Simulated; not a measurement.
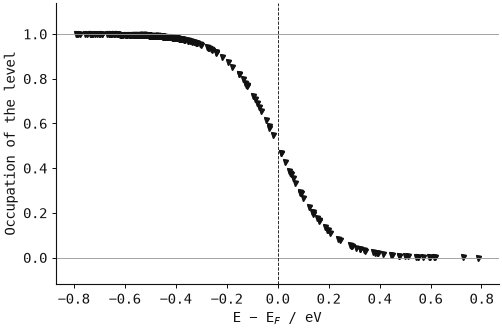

Occupations of the one-electron levels of the k mesh against their energy, from a run on YbSi₂Ni₂, space group P1, 5 atoms in the cell, with the program.

Question: Which smearing scheme was used (Fermi-Dirac, Gaussian, Methfessel-Paxton or cold), and about what width?

Answer: Fermi-Dirac smearing with a width of 0.1 eV. The occupations stay between 0 and 1 and have long exponential tails; the slope at the Fermi level is 1/(4 × width).

Time and hardware: the run behind this (5 atoms in its input) needed 40 s (wall time) on one thread of Intel Xeon 6975P-C (Granite Rapids). The host was shared, so the time is rough. The program was a development build.
